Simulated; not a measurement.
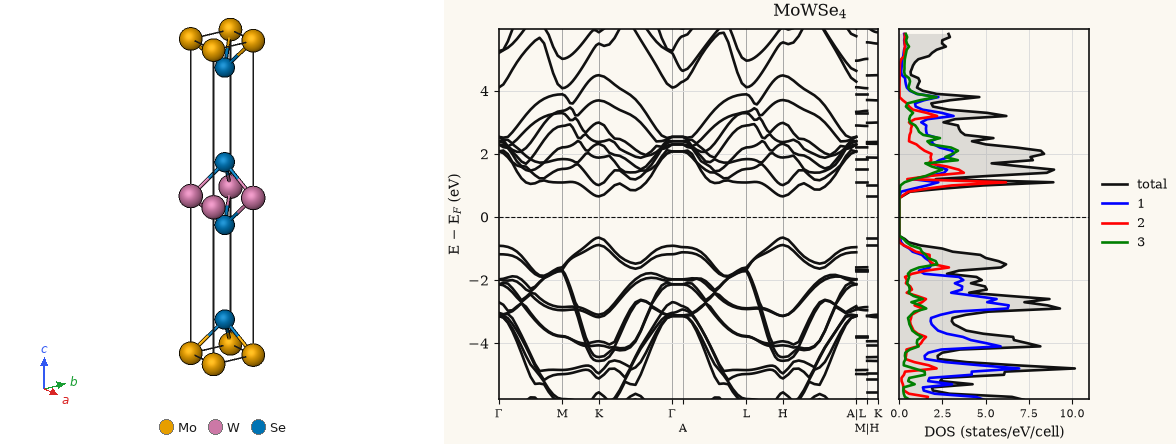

Band structure and density of states, beside the structure. Energies are counted from the Fermi level. The partial curves are projected on Löwdin-orthogonalised atomic shells.

System: MoWSe$_{4}$, space group P-6m2, 6 atoms in the cell; a = 3.32 Å, b = 3.32 Å, c = 16.81 Å, α = 90.00°, β = 90.00°, γ = 120.00°.

Level of theory: DFT r2SCAN, scalar-relativistic, plane waves, PAW, no spin polarisation, 12×12×2 k mesh, Gaussian smearing of 0.02 eV.

Q: The numbered curves are projections. Which is which? The candidates: Mo, Se, W.

A: 1 is Se; 2 is Mo; 3 is W.

Q: Is there a gap? Give its size, its kind and where the band edges lie.

A: The material is gapped. The gap along this path is 1.30 eV and direct: both edges lie at K.

The structure is an invented one, so it need not be a known or stable phase. The atoms aren't at rest in this cell (largest force 0.3 eV/Å), so the relaxed material can differ. Spin-orbit coupling is left out, which matters for W.

Run time: the r2SCAN single point behind this (6 atoms in its input) needed 75 s on 4 threads of Intel Xeon Platinum 8259CL (Skylake/Cascade Lake), with a peak memory of 1.5 GiB. The host was shared, and the program was a development build.
